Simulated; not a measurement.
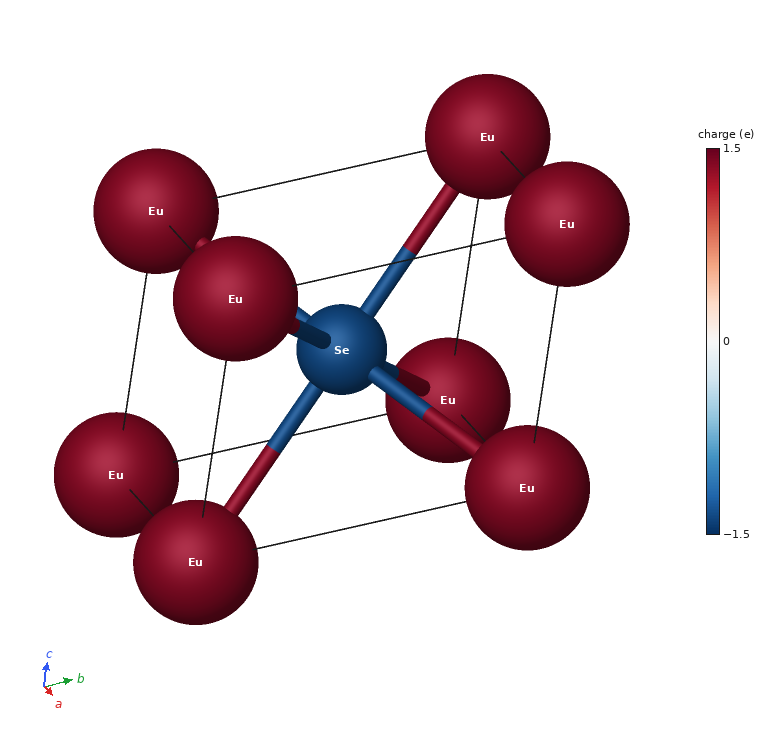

The figure gives a ball-and-stick picture of the atoms, viewed slightly off an axis. The parallelepiped is the simulation cell. The atoms of this EuSe cell are coloured by their Bader charge.

Computational set-up: unnamed code, DFT, PAW plane waves, PBE+U, spin-orbit, E_cut = 420 eV, a 7×7×7 grid in reciprocal space, Methfessel-Paxton smearing of 0.061 eV, U_eff = 2.20 eV on Eu f, spinor wavefunctions. The state is ferromagnetic.

### Describe the charge distribution among the elements.

Most positive: Eu; most negative: Se. Charges: about Eu +1.4 e; Se -1.4 e.

Provenance: a generated cell, made by putting these elements into a known structure type (the compound may or may not exist in this form); not relaxed. It went into a calculation with the program.

Run time: the run behind this (2 atoms in its input) needed 75 s (wall time) on 2 threads (processor not recorded). The program was a development build.
